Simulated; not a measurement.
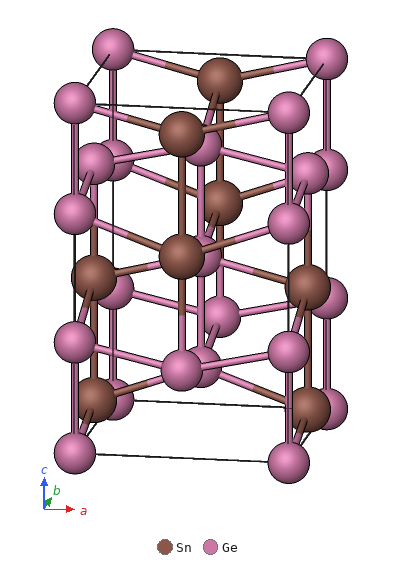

Ball-and-stick representation of a periodic structure, projected slightly off an axis. The wireframe shows the conventional unit cell. Cell: a = 5.44 Å, b = 5.44 Å, c = 9.06 Å, α = 90.00°, β = 90.00°, γ = 90.00°.

Origin of the cell: a structure type filled with these elements by a generator (whether the compound takes this form wasn't checked). Earlier steps of the study may have refined or changed the cell and positions. A calculation with the program used it as input.

**Notes on the structure:**

It has the composition SnGe2. It is body-centred tetragonal, space group I-4m2 (No. 119). Counting shared atoms by their share gives 4 Sn, 8 Ge, or 12 atoms. With all contacts inside bonding distance counted, the coordination numbers are Sn 6 and Ge 5 to 6 (mean 5.5).

Run with DFT PBE, scalar-relativistic, plane waves, PAW and these settings: a basis cut at 420 eV, k-points about 0.16 Å⁻¹ apart, Gaussian smearing of 0.1 eV, no spin polarisation.

**What is the band gap, if any?**

No gap: in this calculation bands cross the Fermi level.

**How charged are the atoms, by the Bader scheme?**

Sn +0.27 e; Ge -0.22 to -0.08 e.

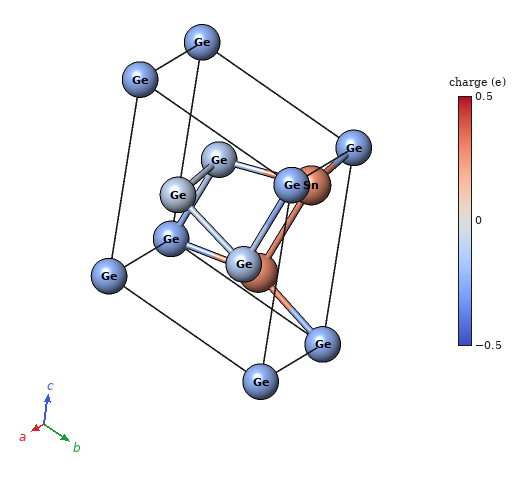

The atoms coloured by those charges. The run's cell of 6 atoms is drawn in a reduced setting, so axes and origin can differ from the first picture.

**Does the calculation find this structure at rest?**

Yes. All forces vanish to within 0.01 eV/Å. The pressure is 0.0 GPa, close to zero.

Timing: the PBE single point behind this (6 atoms in its input) took 9.1 min on one thread of Intel Xeon at 2.5 GHz (Skylake/Cascade Lake), with a peak memory of 1.1 GiB. Launch command: `dft run input.yaml --threads 1 --pin off --max-ram 2560MiB --backend cpu --events-out ev --progress --plain --runs-dir out`. The host was shared with other jobs. The program was a development build.
